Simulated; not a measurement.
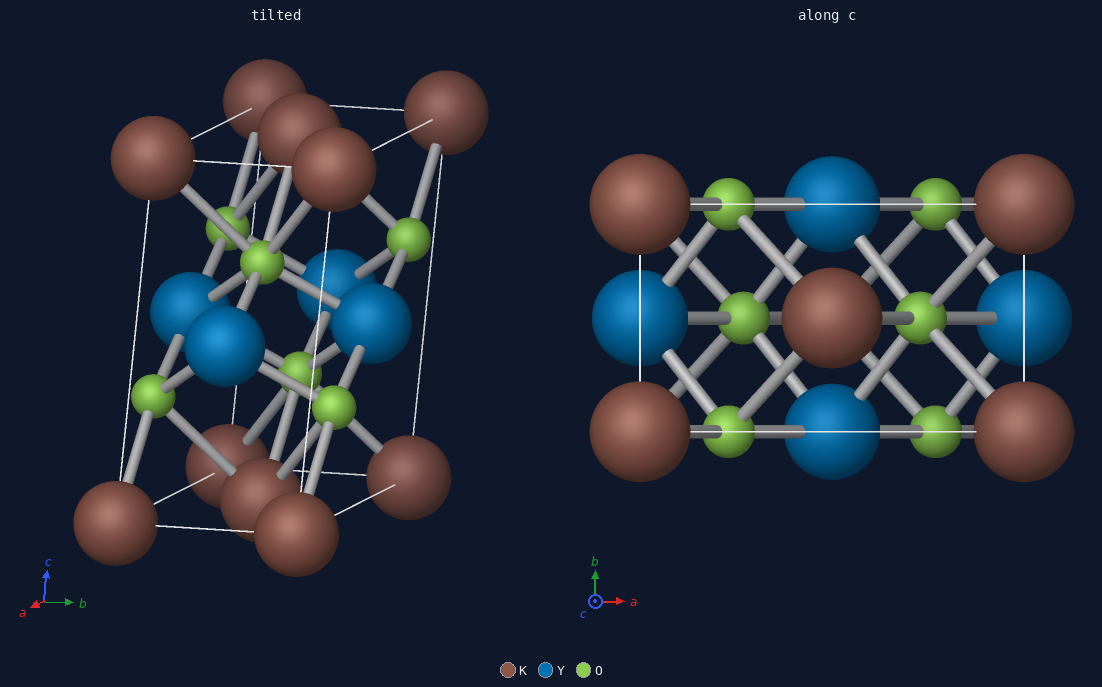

Structure drawing (ball-and-stick), viewed slightly off an axis and along the c axis. The conventional unit cell is drawn as a box.

KYO₂, space group C2/m (No. 12), a = 5.987 Å, b = 3.374 Å, c = 6.507 Å, α = 90.00°, β = 107.86°, γ = 90.00°. It goes back to a structure type filled with these elements by a generator (whether the compound takes this form wasn't checked). The cell was then strained or its atoms displaced on purpose. It went into a calculation with the program.

This one geometry was computed with an electronic-structure code (DFT, plane waves, PAW) at three levels of theory: HSE06, PBE and r2SCAN. It was relaxed with r2SCAN and then strained.

Which level gives the highest pressure at this volume, and what does that say about its equilibrium volume?

Highest: PBE (4.6 GPa), which points to the largest equilibrium volume. Lowest, with the smallest volume: HSE06 (2.1 GPa) and r2SCAN (2.5 GPa). Levels within 0.5 GPa of each other can't be told apart.

How does the band gap change with the level of theory?

PBE: a gap of 4.00 eV, indirect; r2SCAN: a gap of 4.50 eV, indirect; HSE06: a gap of 5.57 eV, indirect.

Collect the results in a table.

| level | cutoff (eV) | k-mesh of the run's cell | gap (eV) | pressure (GPa) |
| --- | --- | --- | --- | --- |
| HSE06 | 420 | 6×6×6 | 5.57 | 2.1 |
| PBE | 420 | 8×8×8 | 4.00 | 4.6 |
| r2SCAN | 500 | 8×8×8 | 4.50 | 2.5 |

Gaps are taken on the k-mesh, the band path or extra points of each run.

Wall time of the runs with 4 atoms in the input: PBE single point, 2.5 s; r2SCAN single point, 7 s; HSE06 single point, 90 s. They ran on 4 threads (processor not recorded). This isn't a like-for-like benchmark. The program was a development build.
